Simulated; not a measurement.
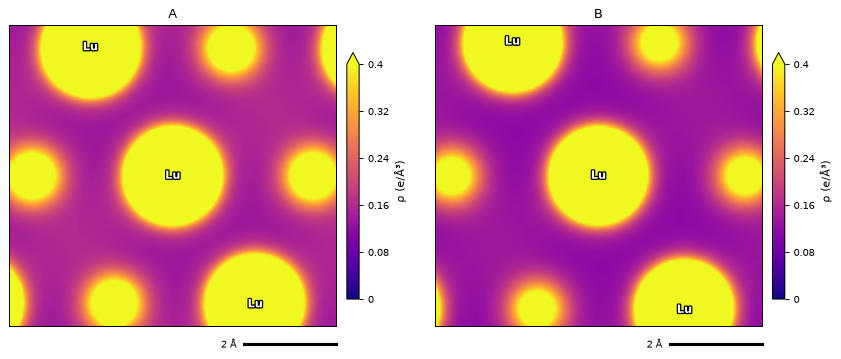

Lu. The valence pseudo-density of two cells that differ in size, on the (11̄0) plane of each (indices in the axes of the calculation cell), at one length scale and on one colour scale; one has 24.2 and the other 27.5 Å³ an atom.

Theory: DFT, PBEsol, plane waves (420 eV) with PAW, scalar-relativistic.

The density is the valence pseudo-density of a PAW calculation; it isn't the true density close to the nuclei.

**Which panel shows the smaller cell, and what does the compression change?**

Panel A is the smaller cell, by 12 % in volume. From the larger cell to the smaller, one Lu–Lu contact goes from 3.44 to 3.30 Å, and the density at its midpoint from 0.12 to 0.14 e/Å³; the pressure goes from 0.0 to 8 GPa.

Time and hardware: of two timed runs behind this (PBEsol equation of state; inputs of 2 atoms), the shorter needed 31 s of wall time and the longer 33 s, on 2 threads of AMD EPYC 7R43 (Zen 3). The hosts were shared, and the program was a development build.
